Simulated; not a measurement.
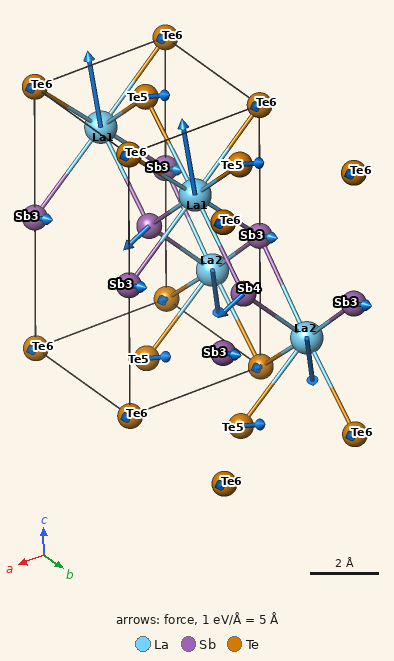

Starting geometry of crystalline LaSbTe (built on the AlClO-59 type type) with the computed forces as blue arrows. Style: ball-and-stick. Shown: the cell of the calculation, repeated 1 × 2 × 1 with one cell outlined, from a free direction.

Case: shaken.

Method: DFT, PBEsol, plane waves, PAW. (plane-wave cutoff 420 eV; k-point mesh 4 × 4 × 2; occupations fermi dirac; smearing width 0.05 eV; no spin polarisation; cell and atoms relaxed; force threshold 0.01 eV/Å; at most 120 steps)

Q: Is this structure relaxed? If not, where do the atoms go?

A: It isn't relaxed: the largest force vector, on La2, is 0.49 eV/Å. The atoms end up moving mostly along the starting forces (cosine between the two patterns 0.97). The atom that moves furthest relative to the cell is La2 (0.11 Å along [−2 −1 −2]). By element the largest moves are La 0.11 Å, Sb 0.06 Å, Te 0.06 Å. The drawn cell changes as follows: a 4.802 → 4.843 Å (+0.9 %), b 4.825 → 4.844 Å (+0.4 %), c 8.936 → 8.887 Å (−0.5 %), β 89.7° → 90.0°, γ 88.3° → 90.0°; the volume changes by +0.7 %. Near-neighbour distances that change, for instance: La2–Sb3 3.263 → 3.382 Å, La2–Sb4 3.269 → 3.382 Å, La1–Te5 3.298 → 3.194 Å, La1–Sb4 3.281 → 3.382 Å. Among the angles between lasting bonds that change: La1–Te5–La2 119.8° → 115.2°, La1–Sb4–La2 115.3° → 119.2°, La1–Te6–La1 94.8° → 98.6°. The space group (tolerance 0.01 Å) goes from P1 (No. 1) to P4/nmm (No. 129). Over 5 accepted moves (7 points after the start) the energy falls by 78.2 meV per cell of the calculation. The largest force component goes from 0.46 to 0.00071 eV/Å. Pressure: 0.15 GPa at the start and 0.00 GPa at the end. The line search rejected the trial step at point 4 of the run, counted from 0. At 1 point the geometry stayed and the basis and grid were re-selected for the new cell (energy shift of 0.2 meV per cell of the calculation at most each time).

The PBEsol relaxation behind this (6 atoms in its input) took 97 s of wall time on 2 threads of Intel Xeon at 2.7 GHz, with a peak memory of 0.61 GiB. The command was `dft run input.yaml --threads 2 --pin off --max-ram 2211MiB --backend cpu --events-out ev --progress --plain --runs-dir out`. The host was shared, so the time is rough. The program was a development build.
